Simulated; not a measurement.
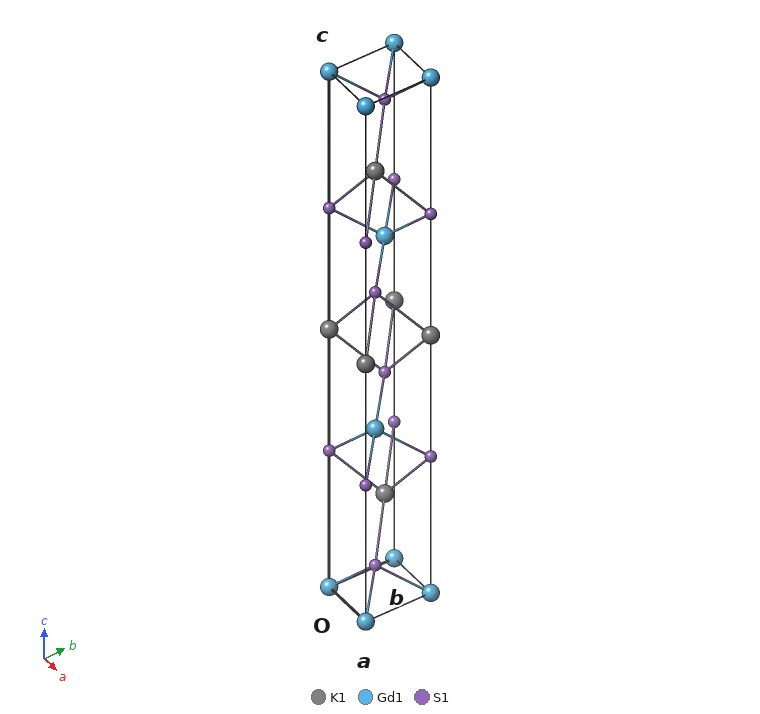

For KGdS₂, the geometry relaxed at fixed volume with the program, DFT PBEsol, scalar-relativistic, plane waves, PAW: one unit cell; atoms that symmetry makes equivalent share a colour (atoms on faces, edges and corners are repeated). Symmetry computed with spglib at a tolerance of 0.002 Å; standard conventional cell.

a = 4.016 Å, b = 4.016 Å, c = 21.542 Å, α = 90.00°, β = 90.00°, γ = 120.00°; space group R-3m (No. 166, hexagonal axes).

One atom of each site: K1 (2/3, 1/3, 5/6); Gd1 (0, 0, 0); S1 (1/3, 2/3, 0.931).

Give the multiplicity, Wyckoff letter and site symmetry of each site.

Answer.
```tsv
site	Wyckoff	symmetry
K1	3b	-3m
Gd1	3a	-3m
S1	6c	3m
```

How many free positional parameters does the structure have?

Answer. 1: K1 0, Gd1 0, S1 1.

Cost: the PBEsol fixed-volume relaxation behind this (4 atoms in its input) took 74 s of wall time on 4 threads (processor not recorded). The program was a development build.
